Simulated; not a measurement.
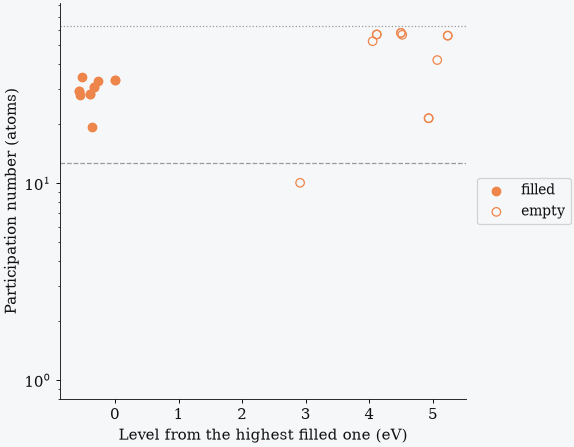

Levels near the gap of a 63-atom cell against the number of atoms over which each spreads (dotted: all atoms; dashed: a fifth of them). Host CaS with a vacancy of S.

The material is S₃₁Ca₃₂ (defect cell), 63 atoms in the cell, cell charge +2 e.

Level of theory: DFT, HSE06, PAW, plane waves, one k point, (0.25, 0.25, 0.25), 420 eV cutoff.

### Which of these levels are localised (under the dashed line)?

1 of the 24 levels shown spreads over less than a fifth of the cell: 2.91 eV (empty, over about 10 atoms, mostly Ca).

### How far apart are the highest filled and the lowest empty level?

The lowest empty level lies 2.91 eV above the highest filled one.

One k point in a finite cell, so levels carry errors of tenths of an eV.

Timing: a run of the HSE06 single point behind this (63 atoms in its input) took 20 s of wall time on one NVIDIA GB200 GPU, with 8 threads of Arm Neoverse V2. The host was shared, so the time is rough. The program was a development build.
